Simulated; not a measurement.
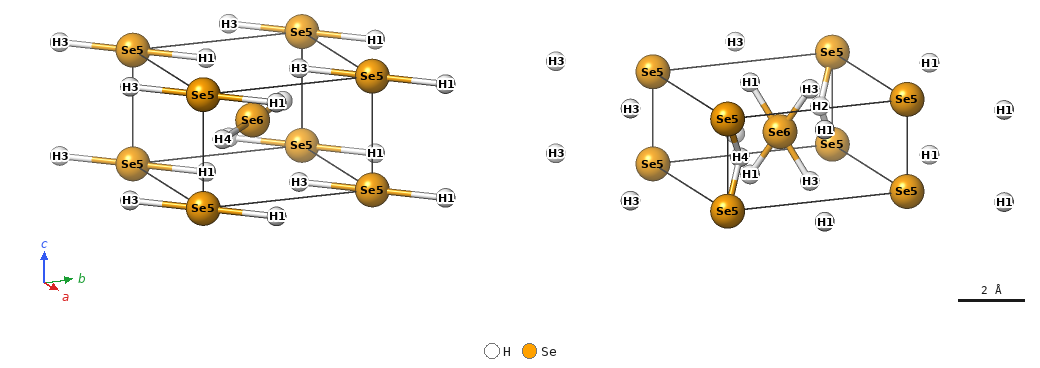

Two geometries of crystalline H2Se (built on the rutile_136 type) (coarse preliminary run), drawn at one scale. One is the start of a relaxation, the other its converged end. The picture is a ball-and-stick view of the cell of the calculation, seen slightly off an axis.

These are results of DFT PBE, scalar-relativistic, plane waves, PAW, not measurements. Settings: plane-wave cutoff 420 eV; k-point mesh 4 × 4 × 6; occupations gaussian; smearing width 0.1 eV; no spin polarisation; cell and atoms relaxed; force threshold 0.04 eV/Å; at most 70 steps.

Which geometry has the lower energy?

Answer. The right one is the relaxed one. Case: rutile type (P4_2/mnm, No. 136). The energy falls by 546 meV per atom in 10 accepted moves (11 points after the start). Largest force component: 0.19 eV/Å at the start, 0.027 eV/Å at the end. Pressure: −12.06 GPa at the start and 0.13 GPa at the end. The SCF was repeated once at an unchanged geometry on a basis and grid sized afresh for the cell, which shifted the energy by 0.2 meV per atom at most. The largest moves relative to the cell, 0.64 Å, are those of H1, H2, H3 and H4. H2 goes along [−1 1 0]. Se stays in place. The volume changes by −8.8 %, with a = b 5.595 → 5.939 Å (+6.2 %), c 3.604 → 2.918 Å (−19.0 %). Near-neighbour distances that change, for instance: H1–Se5 2.421 → 3.210 Å, Se5–Se5 3.604 → 2.918 Å, H1–Se6 2.367 → 1.763 Å. New near contacts form: H1–Se6 (2.37 → 1.76 Å), H2–Se5 (2.37 → 1.76 Å), H3–Se6 (2.37 → 1.76 Å), H4–Se5 (2.37 → 1.76 Å). The space group stays P4_2/mnm (No. 136). Cost: 18 s on 1 thread of AMD EPYC 9R45 96-Core Processor (Zen 5) (shared host), peak memory 0.45 GiB.
